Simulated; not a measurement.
A series of calculations on H8CO6

## 1. Relaxation

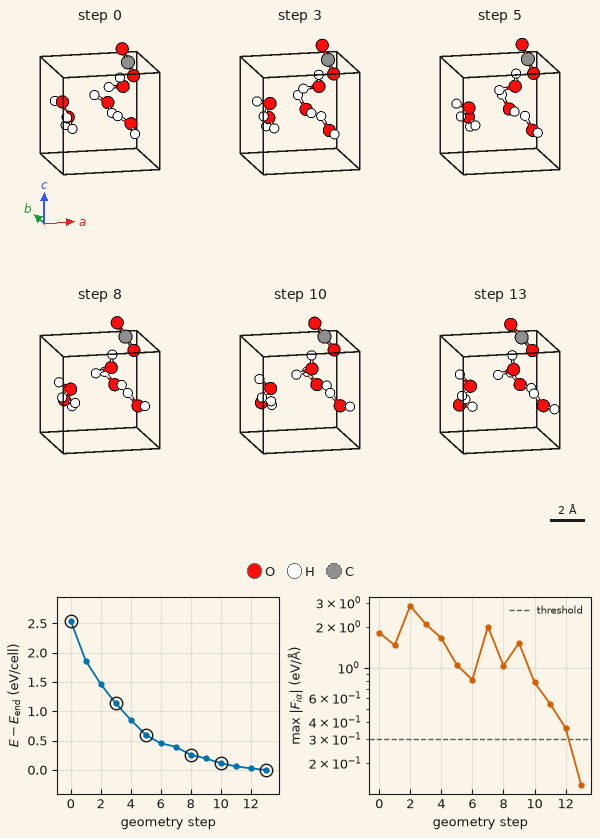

Frames of a relaxation of an amorphous cell of composition H₈CO₆, marked on the history of the run. Style: ball-and-stick. Shown: the cell of the calculation, slightly off an axis.

The cell holds 4 H2O + 1 CO2. The run prepares the start of a later molecular dynamics calculation, from a guessed geometry.

All numbers below come from DFT r2SCAN, scalar-relativistic, plane waves, PAW.

Input
```yaml
accuracy: low
crystal:
  lattice:
    - [5.892531, 0.0, 0.0]
    - [0.0, 5.892531, 0.0]
    - [0.0, 0.0, 5.892531]
  atoms:
    - { symbol: O, position: [0.0736569, 0.3445735, 0.6719098] }
    - { symbol: H, position: [0.0334417, 0.5024143, 0.6498402] }
    - { symbol: H, position: [0.1076, 0.2906269, 0.5203985] }
    - { symbol: O, position: [0.2253527, 0.7286338, 0.4223888] }
    - { symbol: H, position: [0.2290091, 0.8519281, 0.3137463] }
    - { symbol: H, position: [0.2367898, 0.5934746, 0.329549] }
    - { symbol: O, position: [0.7147627, 0.0537818, 0.4763409] }
    - { symbol: H, position: [0.7205983, -0.0924085, 0.401425] }
    - { symbol: H, position: [0.5748978, 0.0487353, 0.5625407] }
    - { symbol: O, position: [0.6994565, 0.333402, 0.8018048] }
    - { symbol: H, position: [0.6424184, 0.2320862, 0.9179935] }
    - { symbol: H, position: [0.5763116, 0.439567, 0.777672] }
    - { symbol: C, position: [0.8371989, 0.698907, 0.9635862] }
    - { symbol: O, position: [0.7574896, 0.6126385, 1.125495] }
    - { symbol: O, position: [0.9169082, 0.7851756, 0.8016774] }
basis:
  ecutwfc: 500.0
kpoints:
  mp_grid: { grid: [1, 1, 1] }
hamiltonian:
  xc: r2scan
scf:
  occupations: { method: fermi_dirac, width: 0.05 }
  lower_state_search: "off"
relax:
  f_tol: 0.3
  max_steps: 15
  adjacent_minimum: "off"
```

Run as
```bash
dft run input.yaml --threads 1 --pin off --max-ram 3072MiB --backend cpu --events-out ev --progress --plain --runs-dir out
```

### Describe the path.

The largest move is that of H8, 1.35 Å along [3 1 0]. By element the largest moves are H 1.35 Å, O 0.99 Å, C 0.48 Å. The cell doesn't change. Among the contacts that change: O1–H3 0.969 → 0.999 Å, C13–O14 1.179 → 1.159 Å, O4–H6 0.969 → 0.985 Å, O10–H12 0.969 → 0.979 Å. Bond angles that change, for instance: H8–O7–H9 104.0° → 108.2°. Over 13 geometry steps the energy falls by 2.547 eV per cell of the calculation. Largest force component left free by the constraints: 1.8 eV/Å at the start, 0.14 eV/Å at the end. From step 0 to 3: O1 moves most (0.50 Å), energy −1.409 eV per cell of the calculation. From step 3 to 5: H atoms move most (0.38 Å), energy −0.536 eV per cell of the calculation. From step 5 to 8: H8 moves most (0.58 Å), energy −0.343 eV per cell of the calculation. From step 8 to 10: H8 moves most (0.36 Å), energy −0.142 eV per cell of the calculation. From step 10 to 13: H6 moves most (0.41 Å), energy −0.117 eV per cell of the calculation.

Limits of the set-up: the program's low-accuracy preset was used; the periodic images lie only 5.9 Å apart, so the values are limited by the cell's size.

## 2. Dynamics

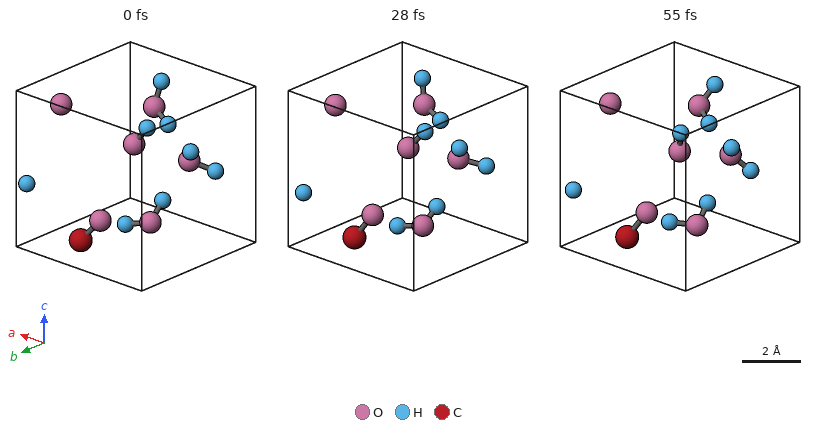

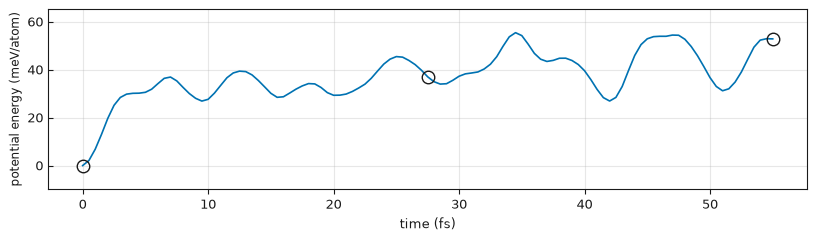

A Born-Oppenheimer molecular dynamics run of a periodic cell with 4 H2O + 1 CO2 at 0.942 g/cm³, 55 fs long. Frames and the history of the run. A ball-and-stick model of the simulation cell, seen from a free direction.

Level of theory: DFT r2SCAN, scalar-relativistic, plane waves, PAW. Set-up: plane-wave cutoff 500 eV; k-point mesh 1 × 1 × 1; Fermi-Dirac smearing 0.05 eV; low-accuracy preset; Langevin thermostat (NVT); set temperature 500 K; time step 0.5 fs; friction 0.02 per fs.

Input
```yaml
accuracy: low
crystal:
  lattice:
    - [5.892531, 0.0, 0.0]
    - [0.0, 5.892531, 0.0]
    - [0.0, 0.0, 5.892531]
  atoms:
    - { symbol: O, position: [0.16838198, 0.39662095, 0.59985017] }
    - { symbol: H, position: [0.07950334, 0.48249659, 0.70791642] }
    - { symbol: H, position: [0.05640357, 0.28984013, 0.53067901] }
    - { symbol: O, position: [0.14331289, 0.7652617, 0.32608378] }
    - { symbol: H, position: [0.29190372, 0.82143237, 0.28963573] }
    - { symbol: H, position: [0.17117171, 0.62709546, 0.41605471] }
    - { symbol: O, position: [0.85931766, 0.12167237, 0.42273778] }
    - { symbol: H, position: [0.93877947, -0.02377223, 0.41410046] }
    - { symbol: H, position: [0.75889363, 0.1179942, 0.55398996] }
    - { symbol: O, position: [0.58048172, 0.25193989, 0.78310821] }
    - { symbol: H, position: [0.55839949, 0.21294968, 0.93969683] }
    - { symbol: H, position: [0.43063045, 0.29465824, 0.7256421] }
    - { symbol: C, position: [0.77024821, 0.68784895, 1.009587] }
    - { symbol: O, position: [0.64733051, 0.65056725, 1.15860196] }
    - { symbol: O, position: [0.89113385, 0.72693053, 0.85868397] }
basis:
  ecutwfc: 500.0
kpoints:
  mp_grid: { grid: [1, 1, 1] }
hamiltonian:
  xc: r2scan
scf:
  occupations: { method: fermi_dirac, width: 0.05 }
  lower_state_search: "off"
md:
  timestep: 0.5
  n_steps: 110
  ensemble: nvt_langevin
  temperature: 500.0
  initial_velocities: maxwell_boltzmann
  seed: 812653
  friction: 0.02
```

Command:
```bash
dft run input.yaml --threads 1 --pin off --max-ram 3072MiB --backend cpu --events-out ev --progress --plain --runs-dir out
```

**What do the frames and curves show?**

In the second half of the run the atoms are, in the root-mean-square, this far from where they began (common drift taken out): H 0.28 Å, O 0.21 Å, C 0.18 Å. The heavy atoms stay within a fraction of a molecule's size of their starting places; so short a run doesn't tell a liquid from a solid. The mean temperature in the second half is 483 K (standard deviation 66 K). The potential energy in the second half lies on average 43.0 meV per atom above the first frame.

Limits of the set-up: the program's low-accuracy preset was used; the periodic images lie only 5.9 Å apart, so the values are limited by the cell's size.

## 3. Dynamics

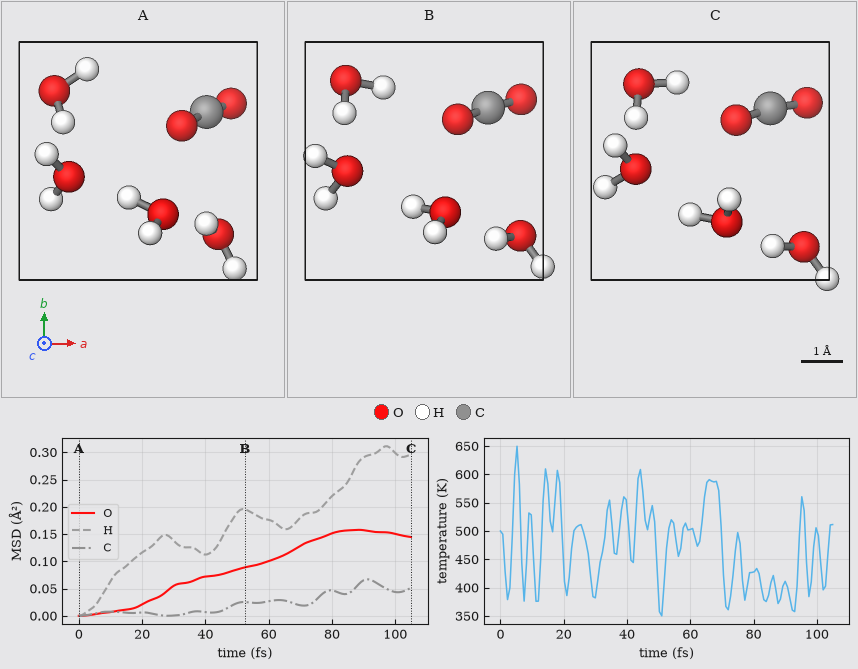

Molecular dynamics of a periodic cell with 4 H2O + 1 CO2 at 0.942 g/cm³, 105 fs long. It starts from the last geometry of an earlier run, with fresh velocities. Frames (A at 0 fs, B at 52 fs, C at 105 fs) and the history of the run. Style: ball-and-stick. Shown: the simulation cell, along the c axis.

Theory: DFT r2SCAN, scalar-relativistic, plane waves, PAW. Set-up: plane-wave cutoff 500 eV; k-point mesh 1 × 1 × 1; Fermi-Dirac smearing 0.05 eV; low-accuracy preset; constant energy (NVE); velocities drawn for 500 K; time step 0.75 fs.

Question: Describe the run.

Answer: The mean temperature in the second half is 457 K (standard deviation 65 K). The potential energy in the second half lies on average 6.0 meV per atom above the first frame. Root-mean-square distances from the starting positions over the second half, with the common drift of all atoms taken out: H 0.48 Å, O 0.37 Å, C 0.20 Å. The heavy atoms stay within a fraction of a molecule's size of their starting places; so short a run doesn't tell a liquid from a solid.

Limits of the set-up: the program's low-accuracy preset was used; the periodic images lie only 5.9 Å apart, so the values are limited by the cell's size.

The run took 16 min on 1 thread of Arm Neoverse V2, on a shared host, peak memory 0.55 GiB.
